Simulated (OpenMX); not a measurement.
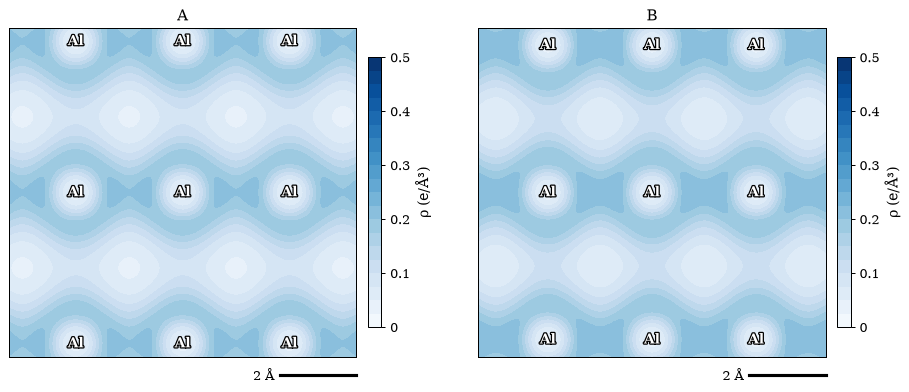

Al. The valence charge density (pseudo) of two cells that differ in size, on the (011) plane of each (indices in the axes of the calculation cell), at one length scale and on one colour scale; one has 20.2 and the other 21.8 Å³ an atom.

Method: OpenMX, Kohn-Sham DFT of a periodic cell, PBE, OpenMX 2013 PBE set.

### Which panel shows the smaller cell, and what does the compression change?

Panel B is the smaller cell, by 7 % in volume. From the larger cell to the smaller, the shortest Al–Al contact goes from 2.79 to 2.72 Å, and the density at its midpoint from 0.2 to 0.22 e/Å³; the pressure goes from −4.7 to −0.8 GPa.

Time and hardware: two timed runs behind this (PBE single point) needed 14 s of wall time each, on one thread of Arm Neoverse V2. Launch command: `openmx Al.dat -nt 1 > Al.std`. The hosts were shared with other jobs, which can slow a run.
